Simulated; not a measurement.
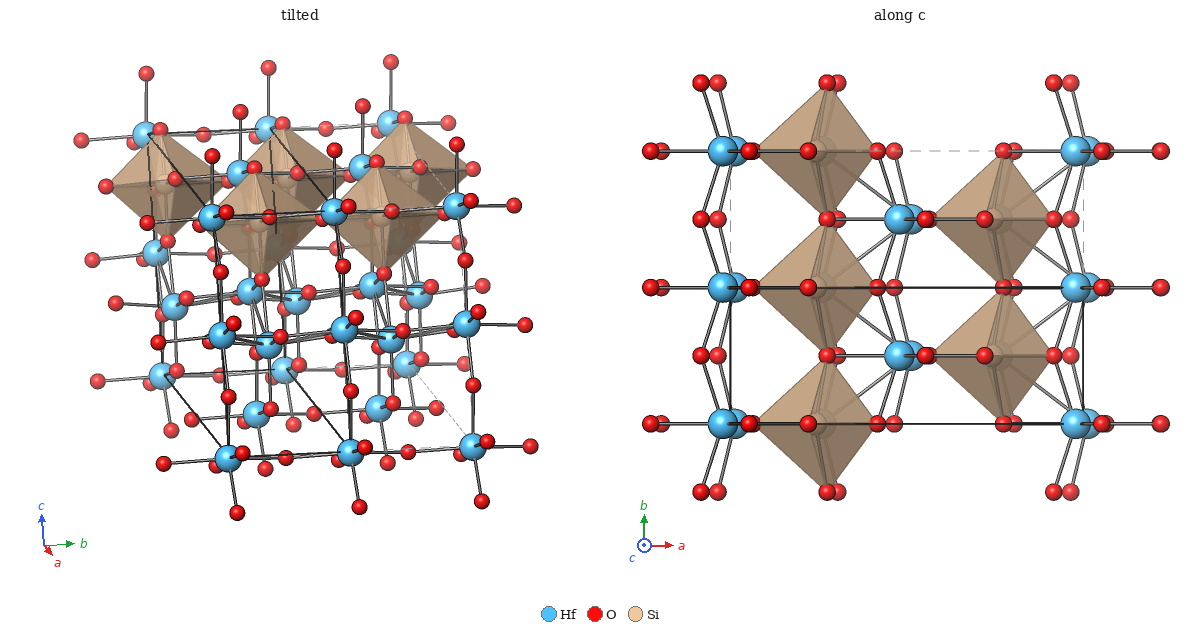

Drawn in the polyhedral manner and seen slightly off an axis and along the c axis. One conventional unit cell is drawn solid; the view covers 1×2×1 cells. A few atoms beyond the faces are included.

Hf3SiO8, space group Cm (No. 8), a = 10.84 Å, b = 3.92 Å, c = 7.64 Å, α = 90.00°, β = 110.67°, γ = 90.00°.

The calculation used an electronic-structure code, difference of finished runs, DFT, r2SCAN, plane waves, PAW, with wavefunction cutoff 500 eV.

**What does the calculation say: metal or gapped?**

An insulator at this level, with a gap of 4.54 eV.

It derives from a structure type filled with these elements by a generator (whether the compound takes this form wasn't checked). Earlier steps of the study, as a rule a relaxation of our own, may have changed the cell and positions, so they can lie some per cent off the listed ones. An electronic-structure calculation with the program was run on it.
